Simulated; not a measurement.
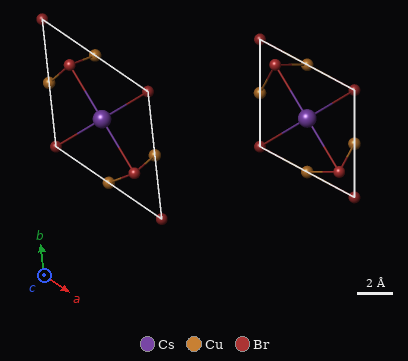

Two geometries of crystalline CsCu₂Br₃ (built on the CeAl2Cu3-65 type type), drawn at one scale. One is the start of a relaxation, the other its converged end. A ball-and-stick model of the cell of the calculation, seen along the c axis.

Theory: DFT, PBEsol, plane waves, PAW. Set-up: plane-wave cutoff 420 eV; k-point mesh 4 × 4 × 4; occupations fermi dirac; smearing width 0.03 eV; no spin polarisation; cell and atoms relaxed; force threshold 0.01 eV/Å; at most 120 steps.

### Which geometry has the lower energy?

The left one is the relaxed one. Over 17 accepted moves (19 points after the start) the energy falls by 445 meV per atom. The largest force component goes from 1.5 to 0.0029 eV/Å. The pressure goes from −3.10 to 0.00 GPa. The SCF was repeated twice at an unchanged geometry on a basis and grid sized afresh for the cell, which shifted the energy by 7.2 meV per atom at most. The largest moves relative to the cell, 0.93 Å, are those of Br atoms. Cu and Cs stay in place. The volume changes by −4.9 %, with a = b 6.306 → 7.539 Å (+19.5 %), c 5.061 → 3.907 Å (−22.8 %), γ 118.2° → 130.6°. Among the contacts that change: Br–Cs 3.676 → 4.450 Å, Br–Cu 3.154 → 2.526 Å, Br–Br 3.073 → 3.699 Å, Br–Cu 3.153 → 3.770 Å. Among the angles between lasting bonds that change: Cs–Br–Cs 123.4° → 90.2°, Cs–Br–Cs 118.3° → 134.9°, Cs–Br–Cs 76.0° → 63.6°. The space group stays Cmmm (No. 65). Cost: 28 s on 2 threads of AMD EPYC 9R45 96-Core Processor (Zen 5), on a shared host, peak memory 0.61 GiB.
